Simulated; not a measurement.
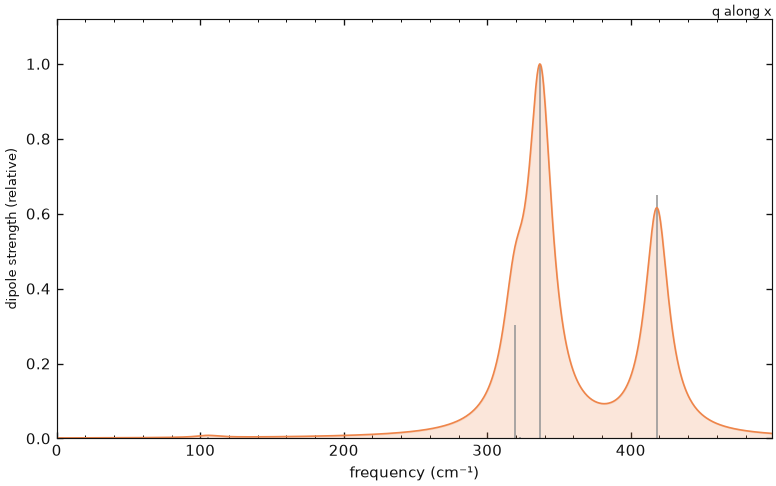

The plot gives the computed polar optical modes, transverse and longitudinal, approaching the zone centre along x. Lines are broadened by Lorentzians of 20 cm⁻¹ full width; the spectrum is scaled to its strongest line.

Calculation: optical phonons of an insulator on the approach to the zone centre along x, y and z with the field of polar modes, imaginary frequencies are negative; plane waves with PAW datasets. Level: PBE, no spin polarisation.

> For which of these solids was it computed?
A. NaCl, F-43m (No. 216), 30.6 Å³/atom
B. LiAlF₄, P6_3mc (No. 186), 23.3 Å³/atom
C. MgS, Pm-3n (No. 223), 28.4 Å³/atom
D. LiBH₄, P1 (No. 1), 8.7 Å³/atom

C, MgS: strongest line at 337.0, highest clear line at 418.2 cm⁻¹. The others give: LiBH₄, strongest line at 2401.5, highest clear line at 2455.4 cm⁻¹; NaCl, strongest line at 184.7, highest clear line at 250.2 cm⁻¹; LiAlF₄, strongest line at 755.2, highest clear line at 809.2 cm⁻¹.

For MgS, limits of the calculation: response not fully shown to be converged on the k mesh.

Time and hardware: 4 timed runs behind this (PBE phonon) took 62 s to 35 min of wall time each, on one thread of Arm Neoverse V1 or Arm Neoverse V2. Launch command: `dft run input.yaml --threads 1 --pin off --max-ram 2560MiB --backend cpu --events-out ev --progress --plain --runs-dir out`. The hosts were shared, and the program was a development build.
